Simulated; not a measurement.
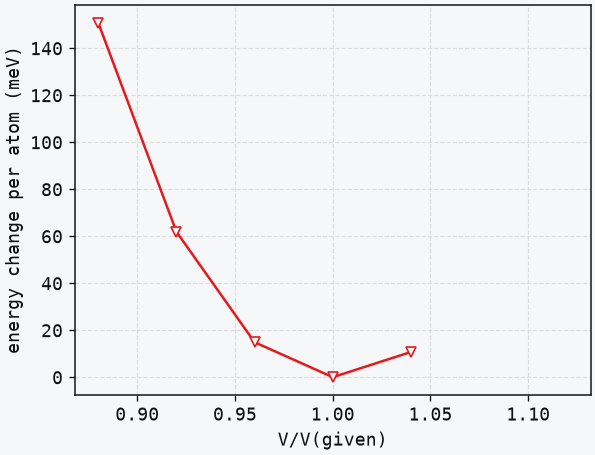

The picture above shows the energy change per atom against V/V(given) for Pd, space group P6_3/mmc (No. 194).

The given structure:
```
Pd
1.0
     2.76656    0.00000    0.00000
    -1.38328    2.39591    0.00000
     0.00000    0.00000    4.64939
Pd
2
Direct
  0.33333 0.66667 0.25000
  0.66667 0.33333 0.75000
```

Method: plane-wave DFT, scalar-relativistic PAW made under PBE with cores redone for the functional, no dispersion; the given relaxed cell is scaled uniformly, energy at zero smearing counts from the unscaled cell, pressure at the given Fermi-Dirac smearing is positive in compression. Level: PBE, spin-polarised.

| setting | value |
| --- | --- |
| wave cutoff | 420 eV |
| smearing width | 0.05 eV |
| k mesh | 21×21×11 |

V(given) is 15.41 Å³/atom.

The points at V/V(given) 1.08 and 1.12 are left out of the plot. What values does the calculation give there?

```tsv
V/V(given)	energy change per atom (meV)
1.08	41
1.12	87
```

Cost: 7 timed runs behind this (PBE equation of state; inputs of 2 atoms) took 33 s to 2.2 min of wall time each (median 42 s), on one thread (processor not recorded). The program was a development build.
